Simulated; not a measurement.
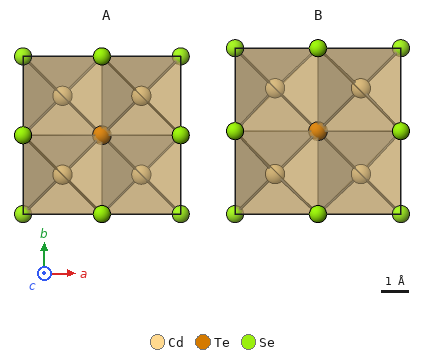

Two geometries of solid Cd$_{4}$TeSe$_{3}$ (a generated structure, set up in P-43m) (coarse preliminary run), drawn at one scale. One is the start of a relaxation, the other its converged end. Style: polyhedral. Shown: the cell of the calculation, along the c axis.

Computed with DFT PBE, scalar-relativistic, plane waves, PAW. Settings: plane-wave cutoff 420 eV; k-point mesh 4 × 4 × 4; occupations gaussian; smearing width 0.1 eV; no spin polarisation; cell and atoms relaxed; force threshold 0.04 eV/Å; at most 70 steps.

> Which one is relaxed?

Structure B is the relaxed one. The energy falls by 131 meV per atom in 2 accepted moves (3 points after the start). Largest force component: 0.62 eV/Å at the start, 0.016 eV/Å at the end. The pressure goes from 9.42 to −0.06 GPa. At 1 point the geometry stayed and the basis and grid were re-selected for the new cell (energy shift of 0.7 meV per atom at most each time). The largest moves relative to the cell, 0.095 Å, are those of Cd atoms. Te and Se stay in place. The drawn cell changes as follows: a = b = c 5.994 → 6.305 Å (+5.2 %); the volume changes by +16.4 %. Some distances before and after: Cd–Te 2.595 → 2.825 Å, Cd–Se 2.595 → 2.700 Å. Among the angles between lasting bonds that change: Cd–Se–Cd 109.5° → 105.7°. The space group stays P-43m (No. 215). Cost: 2.5 min on 1 thread of Intel(R) Xeon(R) Processor @ 2.50GHz (Skylake/Cascade Lake), with other jobs on the host, peak memory 0.59 GiB.
